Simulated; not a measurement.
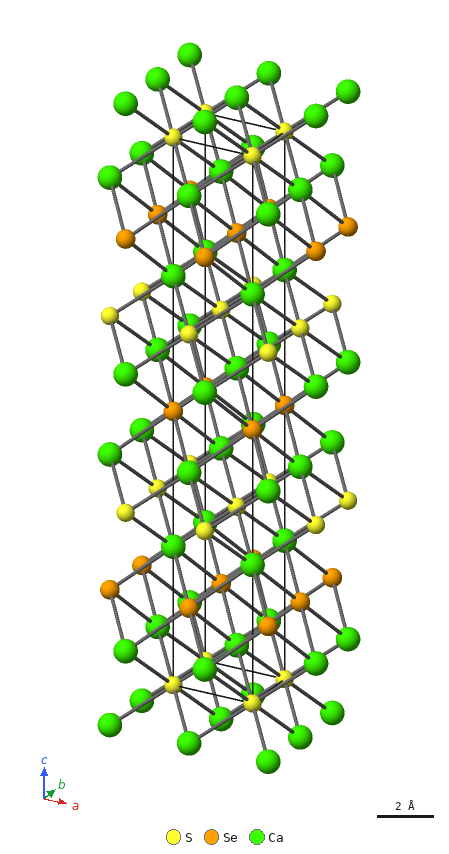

The crystal in a ball-and-stick representation, seen slightly off an axis. The wireframe shows the conventional unit cell. Bonded atoms from the next cells complete the picture.

Ca₂SeS, space group R-3m (No. 166), a = 4.11 Å, b = 4.11 Å, c = 20.16 Å, α = 90.00°, β = 90.00°, γ = 120.00°.

Run with G0W0 on PBE, plane waves, PAW and these settings: 420 eV cutoff, k-points about 0.45 Å⁻¹ apart, no spin polarisation.

> What does the calculation say: metal or gapped?

A semiconductor with a GW gap of 3.77 eV on the k-mesh; by the Kohn–Sham levels that the GW step starts from, with a gap of 2.11 eV, indirect; the smallest direct gap is 2.92 eV.

It goes back to a structure type filled with these elements by a generator (whether the compound takes this form wasn't checked). Earlier steps of the study may have refined or changed the cell and positions. A calculation with the program used it as input.

Time and hardware: the run behind this (4 atoms in its input) took 4.1 min of wall time on 2 threads (processor not recorded). The program was a development build.
